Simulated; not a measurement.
# Run report: W₃N₄, density-of-states calculation

System: W₃N₄ (disordered cell, 21 atoms in the cell).
Method: DFT PBE, scalar-relativistic, plane waves, PAW, no spin polarisation.

It belongs to a series of runs on one base structure; here: the last frame of the dynamics, relaxed. Figures and captions count atoms from 1; the log counts them from 0 in places.

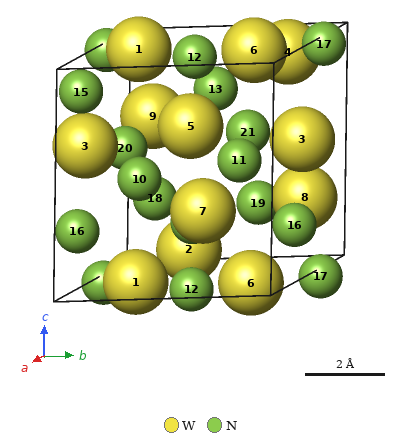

Figure 1. The structure (spheres-only view of the cell of the calculation, seen slightly off an axis; atoms are numbered from 1 in the order of the input). An atom can appear more than once, as a periodic image.

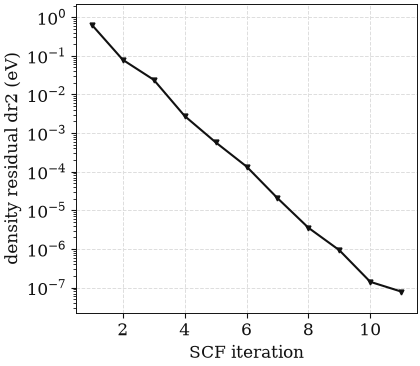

Figure 2. Convergence of the self-consistent field: density residual dr2 against the SCF iteration. The residual falls at every step.

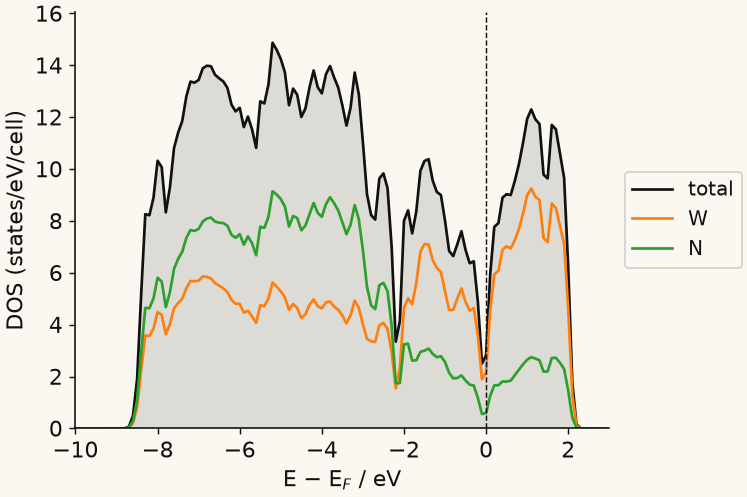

Figure 3. Density of states (projected on Löwdin-orthogonalised atomic shells), with energies from the Fermi level. There are states at the Fermi level: a metal at this level of theory.

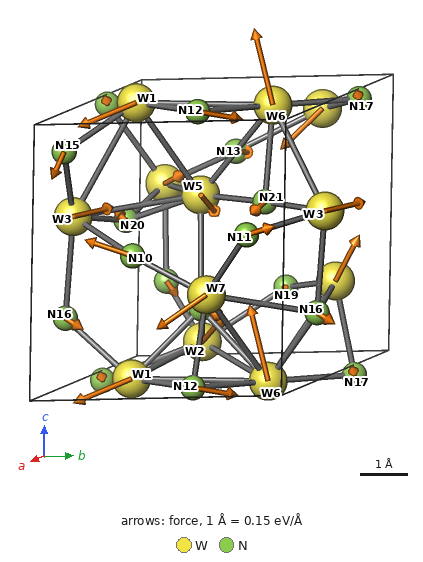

Figure 4. Forces on the atoms as orange arrows (ball-and-stick view of the cell of the calculation, seen slightly off an axis; atoms are numbered from 1 in the order of the input). The largest act on W6 (0.26 eV/Å); W2 (0.23 eV/Å); W1 (0.21 eV/Å); N19 (0.21 eV/Å), among others. The geometry is not a stationary point of this energy.

The input that produced these results follows, with the program's output.

## The input
```yaml
crystal:
  lattice:
    - [6.775301, 0.084273, -0.164178]
    - [0.060539, 5.801367, 0.212418]
    - [-0.155854, 0.22972, 5.95084]
  atoms:
    - { symbol: W, position: [0.6945628092, 0.2739623705, 0.025179321] }
    - { symbol: W, position: [0.2906779868, 0.3817904355, 0.0912830162] }
    - { symbol: W, position: [0.7145554326, 0.0398036835, 0.6207697432] }
    - { symbol: W, position: [0.0926679756, 0.7599229754, 0.8962335589] }
    - { symbol: W, position: [0.4671414737, 0.4403359915, 0.6509699416] }
    - { symbol: W, position: [0.5553412108, 0.7585029384, 0.9838536934] }
    - { symbol: W, position: [0.8493470394, 0.631786649, 0.3475034829] }
    - { symbol: W, position: [0.3351692023, 0.9260455167, 0.3078100633] }
    - { symbol: W, position: [0.1236461494, 0.1513877686, 0.6417714397] }
    - { symbol: "N", position: [0.8669496903, 0.3430705051, 0.4968524992] }
    - { symbol: "N", position: [0.9575491001, 0.83285422, 0.5780450358] }
    - { symbol: "N", position: [0.8432420498, 0.581876926, 0.0108015078] }
    - { symbol: "N", position: [0.1990449101, 0.463798152, 0.7645530774] }
    - { symbol: "N", position: [0.5468230445, 0.482797726, 0.2509703849] }
    - { symbol: "N", position: [0.9139791653, 0.08408129, 0.887236387] }
    - { symbol: "N", position: [0.6392012715, 0.9837584649, 0.2413425321] }
    - { symbol: "N", position: [0.3061280127, 0.99512446, 0.961882128] }
    - { symbol: "N", position: [0.1384654234, 0.1707180911, 0.2902866434] }
    - { symbol: "N", position: [0.1508201206, 0.6515188031, 0.2609044472] }
    - { symbol: "N", position: [0.4220489492, 0.1263887426, 0.5576889113] }
    - { symbol: "N", position: [0.5712683754, 0.7402732277, 0.6365751753] }
basis:
  ecutwfc: 420
kpoints:
  mp_grid: { grid: [5, 6, 6] }
hamiltonian:
  xc: pbe
scf:
  occupations: { method: gaussian, width: 0.1 }
  n_extra_bands: 10
output:
  forces: true
  stress: true
  eigenvalues: true
  populations: true
  dos:
    method: { smearing: { sigma: 0.1, scheme: gaussian } }
    projected: true
    de: 0.02
```

Command:
```bash
dft run input.yaml --threads 2 --pin off --max-ram 5120MiB --backend cpu --events-out ev --progress --plain --runs-dir out
```

## The program's output
```
scf.n_extra_bands = 10 over 93 filled bands (N_el = 186.0): the run solves 103 bands
Engine: dft, x86_64-unknown-linux-gnu
Pseudopotentials: kind: paw
Pseudopotential: W, paw, valence charge 14, recommended cutoff 420 eV (normal), W.paw
Pseudopotential: N, paw, valence charge 5, recommended cutoff 420 eV (normal), N.paw
Functional definition: PBE
  parameter kappa = 0.804
  parameter beta = 0.06672455060314922
  exchange = pbe_x(kappa = kappa, mu = beta*pi^2/3)
  correlation = pbe_c(beta = beta)
Crystal: 21 atoms, lattice volume = 233.389 Å³
Basis set: ecut = 420 eV, 4559 PW (Γ), exchange–correlation on 96×80×80 points (8 copies of the dense FFT grid, shifted against one another)
Bands: 103, of which v1, the nominal top of the filled ones, is band 93 counted from 1 (92 counted from 0)
Symmetry: 1 space group operations
Space group: P1 (ITA 1), of the structure as read, at distance tolerance 6.2e-5 Å
k-points: 92 of 180 (time reversal used)
Non-local potential: W, projectors of the file, l = 0: 3, l = 1: 2, l = 2: 2, l = 3: 1
Non-local potential: N, projectors of the file, l = 0: 2, l = 1: 2, l = 2: 1
PAW form: soft (Blöchl's): semilocal exchange-correlation on the pseudo side does not see the compensation charge
PAW one-centre angular grid: W, 590 points (default); XC on 64 Gauss nodes
PAW one-centre angular grid: N, 110 points (default); XC on 64 Gauss nodes
Initial density: superposition of atomic densities (neutral atoms: chi_scale 0, normalization atom), corrected by the library's trained network
Initial wavefunctions: pseudopotential atomic-orbital guess
Functional: x = pbe(κ = 0.804, μ = 0.2195149727645171), c = pbe(β = 0.06672455060314922)
SCF iter   1: F=—  HF=-98072.861778 eV  |F-HF|=—  |Δ(HF+E_count)|=         —  Δρ=1.48e-2  dr2=6.31e-1  ethr=1.77e-3  ⟨swp⟩=4.8  Hψ=36284  notcnv=0
preconditioner: auto → Kerker (q_TF=auto, 2.627 Å⁻¹)  [metal: Δε(μ)=0.045 eV  Ē_g=8.019 eV  σ=0.100 eV  W_gap=0.24  n_scr=76 (ndim 8)  ℏωp=26.0 eV  f_vac=0.001  D(μ)=2.18/eV (n_scr^D=6)]
SCF iter   2: F=—  HF=-98072.786113 eV  |F-HF|=—  |Δ(HF+E_count)|=   7.57e-2  Δρ=6.98e-3  dr2=7.87e-2  ethr=3.39e-4  ⟨swp⟩=2.0  Hψ=15681  notcnv=0  defer=17
SCF iter   3: F=—  HF=-98072.780441 eV  |F-HF|=—  |Δ(HF+E_count)|=   5.67e-3  Δρ=3.24e-3  dr2=2.39e-2  ethr=4.23e-5  ⟨swp⟩=2.6  Hψ=14265  notcnv=0  defer=17
SCF iter   4: F=—  HF=-98072.778073 eV  |F-HF|=—  |Δ(HF+E_count)|=   2.37e-3  Δρ=8.27e-4  dr2=2.76e-3  ethr=1.29e-5  ⟨swp⟩=2.0  Hψ=13382  notcnv=0  defer=17
SCF iter   5: F=—  HF=-98072.777836 eV  |F-HF|=—  |Δ(HF+E_count)|=   2.37e-4  Δρ=4.14e-4  dr2=5.77e-4  ethr=1.49e-6  ⟨swp⟩=2.0  Hψ=13782  notcnv=0  defer=17
SCF iter   6: F=—  HF=-98072.777819 eV  |F-HF|=—  |Δ(HF+E_count)|=   1.77e-5  Δρ=1.79e-4  dr2=1.36e-4  ethr=3.10e-7  ⟨swp⟩=2.0  Hψ=13916  notcnv=0  defer=17
SCF iter   7: F=—  HF=-98072.777808 eV  |F-HF|=—  |Δ(HF+E_count)|=   1.07e-5  Δρ=6.50e-5  dr2=2.07e-5  ethr=7.32e-8  ⟨swp⟩=2.0  Hψ=13538  notcnv=0  defer=17
SCF iter   8: F=—  HF=-98072.777586 eV  |F-HF|=—  |Δ(HF+E_count)|=   2.21e-4  Δρ=3.08e-5  dr2=3.54e-6  ethr=1.11e-8  ⟨swp⟩=2.0  Hψ=14406  notcnv=0  defer=236
SCF iter   9: F=—  HF=-98072.777586 eV  |F-HF|=—  |Δ(HF+E_count)|=   1.05e-7  Δρ=1.32e-5  dr2=9.29e-7  ethr=1.90e-9  ⟨swp⟩=2.0  Hψ=14354  notcnv=0  defer=236
SCF iter  10: F=—  HF=-98072.777586 eV  |F-HF|=—  |Δ(HF+E_count)|=   7.80e-9  Δρ=5.33e-6  dr2=1.41e-7  ethr=5.00e-10  ⟨swp⟩=2.0  Hψ=13368  notcnv=0  defer=239
SCF iter  11: F=-98072.777586 eV  HF=-98072.777586 eV  |F-HF|=6.43e-8  |Δ(HF+E_count)|=   8.05e-9  Δρ=4.01e-6  dr2=7.90e-8  ethr=5.38e-11  ⟨swp⟩=11.4  Hψ=35407  notcnv=0
SCF 1 converged in 11 iterations: F = -98072.777586 eV  dr2 = 7.90e-8
  greatest PAW one-centre occupation: 1.000 electrons in one spin orbital (limit 2), on the W atom at site 6 (counted from 0), in its partial waves of l = 0
SCF converged after 11 iterations
Free energy (F): -98072.777586 eV
Harris-Foulkes:  -98072.777586 eV  (|F-HF|=6.43e-8)
Internal energy: -98072.764358 eV  (E = F + TS)
E sigma→0 (E₀):  -98072.770972 eV
Entropy (-TS):   -0.013228 eV (-0.630 meV/atom)
Fermi energy:    17.562992 eV
--- Per-component energies (eV) ---
  E_band       = -993.114571
  E_kinetic    = 5615.131408
  E_local      = -9075.516153  (includes V_loc(G=0)·N_el)
  E_nonlocal   = 547.893287
  E_hartree    = 3163.933101
  E_xc         = -3118.863863
  E_vxc        = -3059.662691  (∫ρ·V_xc dr)
  E_paw        = -78585.150632  (= ΣΔE_a)
  E_vpaw       = -1348.825243  (= ΣTr[D̂ρ^β])
  E_aug_tail   = 0.000664  (compensation charges beyond the density's cutoff)
  E_ewald      = -16620.192170
  E_smearing   = -0.013228  (= −TS)
  E_closure    = 0.000000  (closes the sum)
  Σ components = -98072.777586   (vs F -98072.777586, Δ=0.00e0)
--- Forces (eV/Å), atoms counted from 1 ---
  atom   1  W      0.12020171    -0.15918682    -0.06747465
  atom   2  W      0.15917896     0.13335526     0.09779255
  atom   3  W     -0.18259475     0.07275397     0.00985701
  atom   4  W      0.03565881    -0.13724524    -0.13220085
  atom   5  W     -0.12736910     0.01145659    -0.08514665
  atom   6  W     -0.00373647    -0.05886015     0.24887117
  atom   7  W      0.06205943    -0.15375475    -0.10811331
  atom   8  W      0.01195912     0.09246189     0.15412121
  atom   9  W      0.07486198     0.09558890     0.04363035
  atom  10  N      0.03294447    -0.15322960     0.05452192
  atom  11  N      0.00939212     0.10457888     0.03160284
  atom  12  N     -0.11178248     0.11419532    -0.03667221
  atom  13  N     -0.11694581     0.01190713    -0.01850610
  atom  14  N      0.09119319     0.10977423    -0.01374347
  atom  15  N      0.01218108    -0.04221836    -0.09171769
  atom  16  N      0.01454200     0.06852461    -0.03562273
  atom  17  N      0.02959351     0.00346561     0.03260580
  atom  18  N     -0.01061344     0.03717626    -0.05722744
  atom  19  N     -0.18468437    -0.08894633    -0.02260758
  atom  20  N     -0.01901643    -0.04969996     0.02576486
  atom  21  N      0.10294977    -0.01217092    -0.02972122
  max |Σ_I F_I| component: 7.35e-5 eV/Å
--- Stress (GPa, compression-positive) ---
        0.384185      -0.158461      -0.305373
       -0.158461      -0.112715       0.017919
       -0.305373       0.017919      -0.109915
  P = ⅓ Tr σ = 0.0539 GPa (0.539 kbar)
--- Band table (eV; the first three rows and the last of 92) ---
  k-point 0: bands = ["-58.1161", "-57.6918", "-57.5126", "-57.4959", "-57.4606", "-57.3949", "-57.3697", "-57.3544", "-56.9015", "-22.4864", "-22.4043", "-22.3542", "-22.2524", "-22.2038", "-22.1224", "-22.0896", "-22.0031", "-21.9871", "-21.9378", "-21.9056", "-21.8845", "-21.8220", "-21.7988", "-21.7430", "-21.7284", "-21.7038", "-21.6704", "-21.6117", "-21.5764", "-21.5193", "-21.4646", "-21.3125", "-21.2837", "-21.2411", "-21.1458", "-21.0389", "-0.1555", "1.4405", "1.6659", "1.8703", "2.0635", "2.2301", "2.3536", "2.4958", "2.5843", "2.8015", "2.9583", "3.0153", "9.2726", "9.5825", "9.7096", "9.7974", "9.9938", "10.1084", "10.2768", "10.6410", "10.7223", "10.7894", "11.1053", "11.2364", "11.2802", "11.4374", "11.5916", "11.7908", "11.9706", "12.1512", "12.2516", "12.2937", "12.4572", "12.5220", "12.8021", "13.1443", "13.2535", "13.3357", "13.4555", "13.6084", "13.7949", "13.9493", "14.0374", "14.3806", "14.5080", "14.6650", "14.8467", "15.0628", "15.1488", "15.2849", "15.5112", "15.8015", "16.2206", "16.3532", "16.3835", "17.1543", "17.5189", "17.6444", "18.0065", "18.2277", "18.5198", "18.6048", "18.7784", "18.9913", "19.1008", "19.2354", "19.4869"]
  k-point 1: bands = ["-58.1161", "-57.6917", "-57.5127", "-57.4959", "-57.4605", "-57.3948", "-57.3698", "-57.3544", "-56.9015", "-22.4870", "-22.4050", "-22.3542", "-22.2686", "-22.1907", "-22.1203", "-22.0822", "-22.0060", "-21.9885", "-21.9369", "-21.9039", "-21.8823", "-21.8195", "-21.7976", "-21.7471", "-21.7265", "-21.7047", "-21.6704", "-21.6130", "-21.5725", "-21.5241", "-21.4689", "-21.3112", "-21.2840", "-21.2418", "-21.1462", "-21.0388", "-0.0619", "1.3981", "1.5775", "1.9068", "2.0603", "2.2216", "2.3572", "2.5084", "2.5883", "2.7504", "2.9322", "3.0533", "9.3062", "9.4041", "9.6719", "9.8494", "9.9489", "10.2655", "10.3450", "10.4909", "10.6299", "10.8548", "11.0120", "11.1247", "11.2917", "11.4292", "11.6121", "11.8521", "12.0609", "12.1933", "12.2317", "12.3733", "12.4761", "12.6021", "12.7706", "13.1825", "13.2272", "13.4376", "13.5169", "13.5802", "13.8086", "13.9223", "14.0499", "14.2780", "14.4379", "14.6981", "14.8843", "14.9402", "15.2830", "15.4301", "15.6012", "15.7986", "16.1939", "16.3549", "16.4422", "17.0396", "17.5505", "17.7598", "17.8983", "18.2083", "18.5661", "18.6497", "18.7419", "18.8944", "19.1053", "19.2571", "19.4117"]
  k-point 2: bands = ["-58.1161", "-57.6917", "-57.5129", "-57.4959", "-57.4604", "-57.3947", "-57.3699", "-57.3545", "-56.9015", "-22.4881", "-22.4060", "-22.3543", "-22.2898", "-22.1787", "-22.1113", "-22.0665", "-22.0148", "-21.9903", "-21.9344", "-21.9022", "-21.8798", "-21.8134", "-21.7937", "-21.7544", "-21.7224", "-21.7052", "-21.6716", "-21.6157", "-21.5656", "-21.5335", "-21.4786", "-21.3086", "-21.2848", "-21.2433", "-21.1470", "-21.0386", "0.1964", "1.1140", "1.5185", "1.9735", "2.0826", "2.2448", "2.3733", "2.5156", "2.5565", "2.6961", "2.8443", "3.1141", "9.2064", "9.4306", "9.5235", "9.7869", "10.0303", "10.1700", "10.4016", "10.4777", "10.6383", "10.8293", "10.9423", "11.1315", "11.2955", "11.3746", "11.7100", "11.8079", "12.0015", "12.1425", "12.2362", "12.4272", "12.6019", "12.7564", "12.9561", "13.0845", "13.3158", "13.4832", "13.5702", "13.6192", "13.8139", "13.9118", "14.1128", "14.3016", "14.4057", "14.5713", "14.8592", "15.0423", "15.3222", "15.5796", "15.7251", "15.8518", "16.1590", "16.3394", "16.6106", "16.9532", "17.3700", "17.8308", "18.0647", "18.1813", "18.4763", "18.5732", "18.7597", "18.8723", "19.1035", "19.2597", "19.4506"]
  k-point 91: bands = ["-58.1161", "-57.6917", "-57.5117", "-57.4968", "-57.4609", "-57.3946", "-57.3698", "-57.3543", "-56.9016", "-22.4874", "-22.4055", "-22.3532", "-22.2373", "-22.1948", "-22.1321", "-22.0672", "-22.0142", "-22.0034", "-21.9465", "-21.9066", "-21.8691", "-21.8209", "-21.8068", "-21.7573", "-21.7194", "-21.6824", "-21.6580", "-21.6281", "-21.5672", "-21.5358", "-21.4695", "-21.3191", "-21.2812", "-21.2410", "-21.1505", "-21.0399", "0.3838", "0.9979", "1.5831", "1.7559", "2.0326", "2.1733", "2.3700", "2.4853", "2.7071", "2.7749", "2.9250", "3.0049", "9.1281", "9.5077", "9.5888", "9.9086", "10.1834", "10.2689", "10.4413", "10.5359", "10.6792", "10.8931", "11.0291", "11.1544", "11.2834", "11.4500", "11.6221", "11.7709", "12.0369", "12.0869", "12.2568", "12.3056", "12.4671", "12.6938", "12.8185", "12.9234", "13.2009", "13.2897", "13.5178", "13.6396", "13.8611", "14.0086", "14.1432", "14.2465", "14.3682", "14.5572", "14.8417", "14.9679", "15.2099", "15.5264", "15.6774", "16.0016", "16.2319", "16.3439", "16.7445", "16.9349", "17.2555", "17.6579", "17.9319", "18.2134", "18.3283", "18.5398", "18.7077", "18.8700", "19.1847", "19.2738", "19.3930"]
--- Löwdin populations: 21 sites ---
  site symbol       q [e]
     0      W     13.0803
     1      W     13.0424
     2      W     12.9928
     3      W     12.9344
     4      W     13.1524
     5      W     13.2287
     6      W     12.6860
     7      W     12.8607
     8      W     12.9609
     9      N      5.6045
    10      N      5.6816
    11      N      5.7156
    12      N      5.6080
    13      N      5.7425
    14      N      5.6985
    15      N      5.7734
    16      N      5.6536
    17      N      5.6145
    18      N      5.7172
    19      N      5.6410
    20      N      5.6637
  spilling = 0.005094 (of n_electrons = 186.000000)
```

## File populations.tsv
```
# site	symbol	l	j	q
# orbitals = lowdin
# n_electrons = 186.000000
# spilling = 0.005094
0	W	0_5S	-	1.970069
0	W	0_6S	-	0.629019
0	W	1_5P	-	5.984855
0	W	2_5D	-	4.496354
1	W	0_5S	-	1.966146
1	W	0_6S	-	0.548059
1	W	1_5P	-	5.981399
1	W	2_5D	-	4.546766
2	W	0_5S	-	1.964142
2	W	0_6S	-	0.579234
2	W	1_5P	-	5.984985
2	W	2_5D	-	4.464443
3	W	0_5S	-	1.965850
3	W	0_6S	-	0.538476
3	W	1_5P	-	5.984369
3	W	2_5D	-	4.445728
4	W	0_5S	-	1.963117
4	W	0_6S	-	0.626945
4	W	1_5P	-	5.978441
4	W	2_5D	-	4.583943
5	W	0_5S	-	1.967168
5	W	0_6S	-	0.568151
5	W	1_5P	-	5.988702
5	W	2_5D	-	4.704715
6	W	0_5S	-	1.966710
6	W	0_6S	-	0.532226
6	W	1_5P	-	5.972689
6	W	2_5D	-	4.214356
7	W	0_5S	-	1.965426
7	W	0_6S	-	0.541643
7	W	1_5P	-	5.976536
7	W	2_5D	-	4.377097
8	W	0_5S	-	1.964931
8	W	0_6S	-	0.531122
8	W	1_5P	-	5.984587
8	W	2_5D	-	4.480259
9	N	0_2S	-	1.564167
9	N	1_2P	-	4.040299
10	N	0_2S	-	1.543552
10	N	1_2P	-	4.138005
11	N	0_2S	-	1.564743
11	N	1_2P	-	4.150819
12	N	0_2S	-	1.525837
12	N	1_2P	-	4.082161
13	N	0_2S	-	1.594796
13	N	1_2P	-	4.147679
14	N	0_2S	-	1.575992
14	N	1_2P	-	4.122497
15	N	0_2S	-	1.590804
15	N	1_2P	-	4.182591
16	N	0_2S	-	1.571116
16	N	1_2P	-	4.082471
17	N	0_2S	-	1.602581
17	N	1_2P	-	4.011951
18	N	0_2S	-	1.590384
18	N	1_2P	-	4.126779
19	N	0_2S	-	1.516298
19	N	1_2P	-	4.124680
20	N	0_2S	-	1.547646
20	N	1_2P	-	4.116041
```

## Key numbers

```csv
quantity,value
outcome,converged
electrons treated,186
free energy,−98072.7776 eV
Fermi energy,17.563 eV
gap on the k-point mesh,none (metallic)
pressure,0.05 GPa
largest force (length of the vector),0.256 eV/Å
hardware,"2 threads of Intel Xeon @ 2.50GHz (Skylake/Cascade Lake), 189 GiB of memory available, shared host"
wall time,5.3 min (CPU time 10 min)
peak memory,1.6 GiB
```

Spin–orbit coupling is left out, which matters for W.
